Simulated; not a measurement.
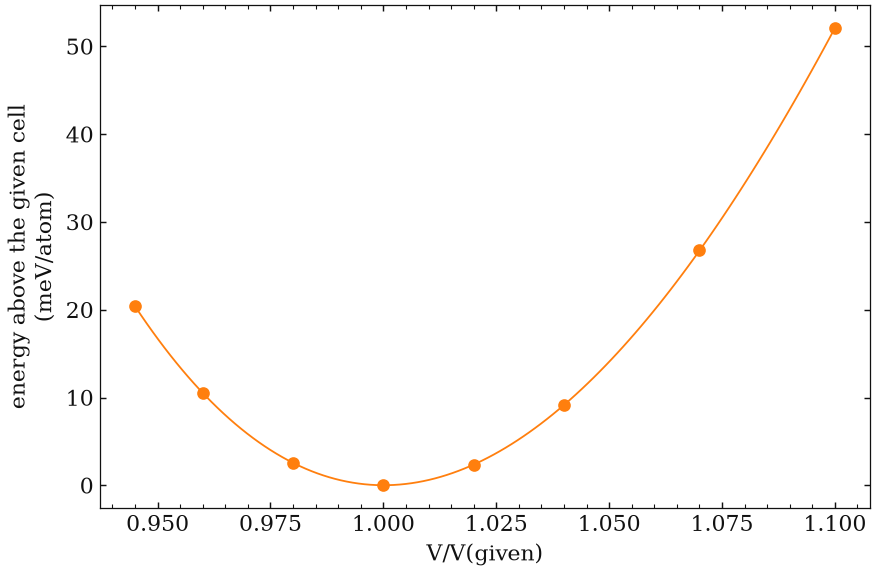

Plotted: energy above the given cell against V/V(given) for LaN, space group P-6m2 (No. 187) (cell built by us, not taken from a database).

Starting cell:
```xyz
2
Lattice="3.5670 0.0000 0.0000 -1.7835 3.0891 0.0000 0.0000 0.0000 3.2476" Properties=species:S:1:pos:R:3 pbc="T T T"
La    0.0000    0.0000    0.0000
N     1.7835    1.0297    1.6238
```

Method: plane-wave density functional theory, PAW datasets, Gaussian smearing 0.05 eV: equation of state, the given cell scaled in volume with shape and atoms relaxed at each volume (as far as symmetry leaves them free); third-order Birch-Murnaghan fit. Level: PBE, no spin polarisation.

```csv
setting,value
PAW set,soft_2
wave cutoff,420 eV
k mesh,12×12×10
```

V(given) is 17.89 Å³/atom.

This calculation gives: equilibrium volume 17.89 Å³/atom and bulk modulus 110 GPa.

Now N is replaced by Bi on all its sites, which gives LaBi in the same structure. The second calculation uses k mesh 8×8×8. How do these quantities change?

The equilibrium volume rises from 17.89 to 37.91 Å³/atom (+112 %) and the bulk modulus falls from 110 to 43 GPa (−61 %).

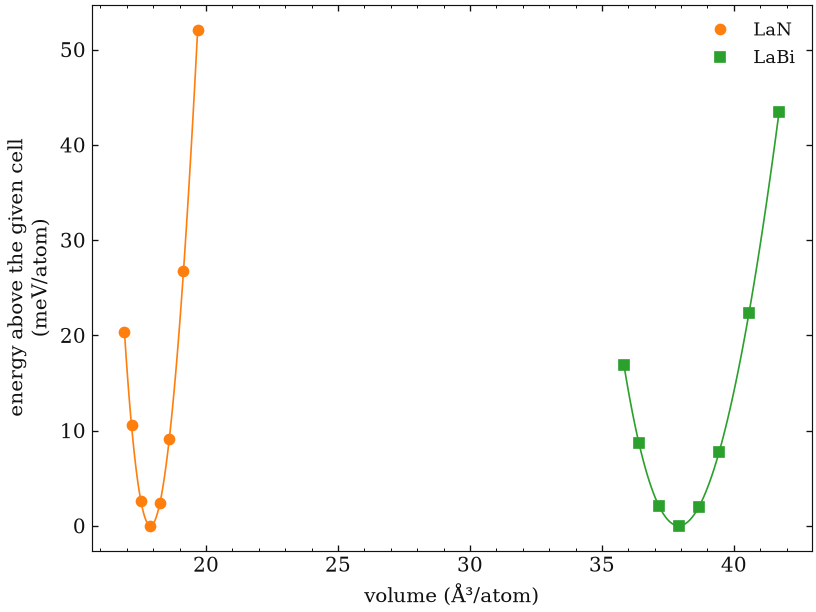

The two results together.

V0 and the bulk modulus come from third-order Birch–Murnaghan fits.

Wall-clock times with 2 atoms in the input, where recorded: PBE fixed-volume relaxation (14 runs), 9.8 to 14 s each; PBE single point (2 runs), 13 to 25 s each. They ran on 2 threads of Arm Neoverse V2. Launch command: `dft run input.yaml --threads 2 --pin off --max-ram 2662MiB --backend cpu --events-out ev --progress --plain --runs-dir out`. This isn't a like-for-like benchmark. The hosts were shared, and the program was a development build.
